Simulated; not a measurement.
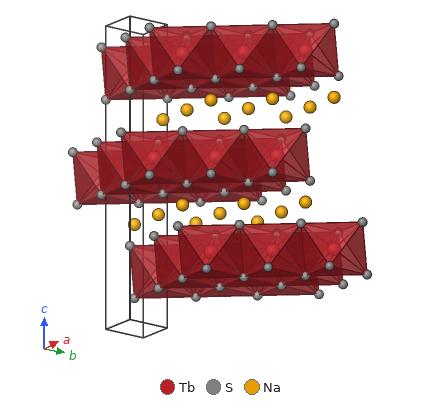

Polyhedra are drawn about Tb (bonds: S–Tb below 3.1 Å); other atoms are plain spheres.

System NaTbS₂ (space group R-3m, No. 166); source of the atomic positions: the geometry relaxed with the program, DFT, PAW plane waves, r2scan; the starting structure was generated, so it need not be a known form of this composition.

### What figure surrounds each Tb atom, and what does it share with the other drawn polyhedra?

Tb: TbS6 octahedron, sharing edges with six neighbours.

### What is the connectivity of the polyhedra: isolated, groups, chains, layers or framework?

They form layers of edge-sharing octahedra parallel to (001). Their corner atoms also have Na as close neighbours (those links are not drawn).

### How far apart are the centres of linked polyhedra?

Centre to centre across a shared edge: 4.00 Å.

Timing: the run behind this (8 atoms in its input) needed 19 min on 2 threads of Arm Neoverse V2. The host was shared, so the time is rough. The program was a development build.
